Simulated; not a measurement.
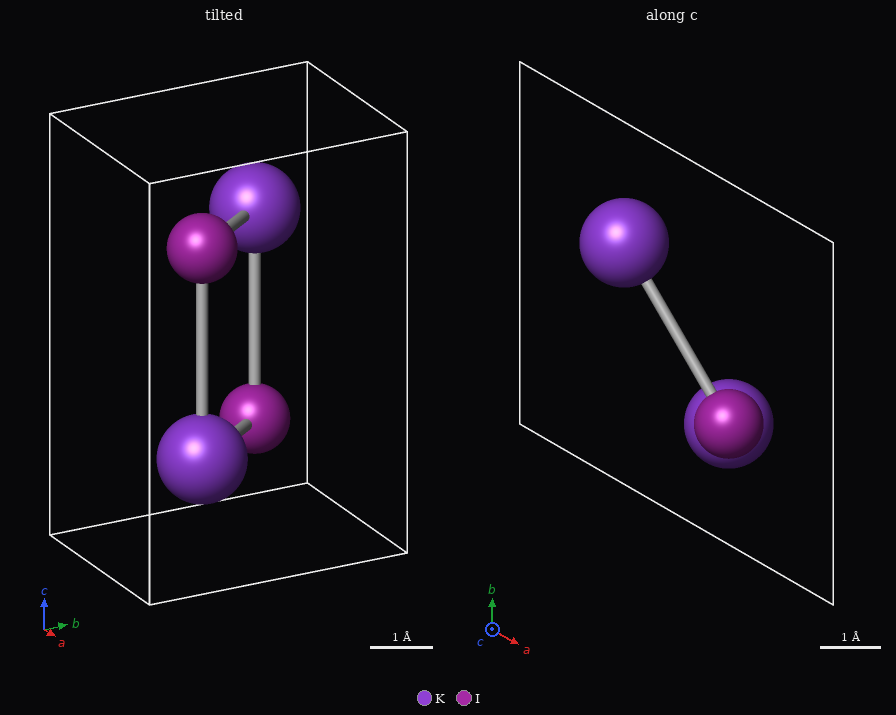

This ball-and-stick model is shown slightly off an axis and along the c axis. Atoms at the boundary of the conventional unit cell (the box) are drawn once for each face, edge or corner they touch.

KI, space group P6_3/mmc (No. 194), a = 6.039 Å, b = 6.039 Å, c = 7.039 Å, α = 90.00°, β = 90.00°, γ = 120.00°. The structure was taken from a structure type filled with these elements by a generator (whether the compound takes this form wasn't checked). Earlier steps of the study, as a rule a relaxation of our own, may have changed the cell and positions, so they can lie some per cent off the listed ones. The program was used for an electronic-structure calculation on it.

This one geometry was computed with an electronic-structure code (DFT, plane waves, PAW) at four levels of theory: PBE with spin-orbit coupling, r2SCAN, LDA and PBE. It was relaxed beforehand with r2SCAN.

**How does the band gap change with the level of theory?**

LDA: a gap of 3.49 eV, direct; PBE with spin-orbit coupling: a gap of 3.56 eV, direct; PBE: a gap of 3.79 eV, direct; r2SCAN: a gap of 4.35 eV, direct.

**Collect the results in a table.**

| level | cutoff (eV) | k-mesh of the run's cell | gap (eV) | pressure (GPa) |
| --- | --- | --- | --- | --- |
| PBE with spin-orbit coupling | 420 | 6×6×4 | 3.56 | 0.3 |
| r2SCAN | 500 | 6×6×4 | 4.35 | 0.0 |
| LDA | 420 | 6×6×4 | 3.49 | -1.0 |
| PBE | 420 | 6×6×4 | 3.79 | 0.3 |

Gaps are taken on the k-mesh, the band path or extra points of each run.

Timing: 4 timed runs behind this (inputs of 4 atoms) took 5.2 to 50 s of wall time each, on 2 threads of Arm Neoverse V1. For example: LDA single point, 5.2 s; PBE band structure, 11 s; r2SCAN single point, 12 s. Launch command: `dft run input.yaml --threads 2 --pin off --max-ram 2211MiB --backend cpu --events-out ev --progress --plain --runs-dir out`. The times give a sense of scale, and aren't a controlled comparison. The hosts were shared with other jobs. The program was a development build.
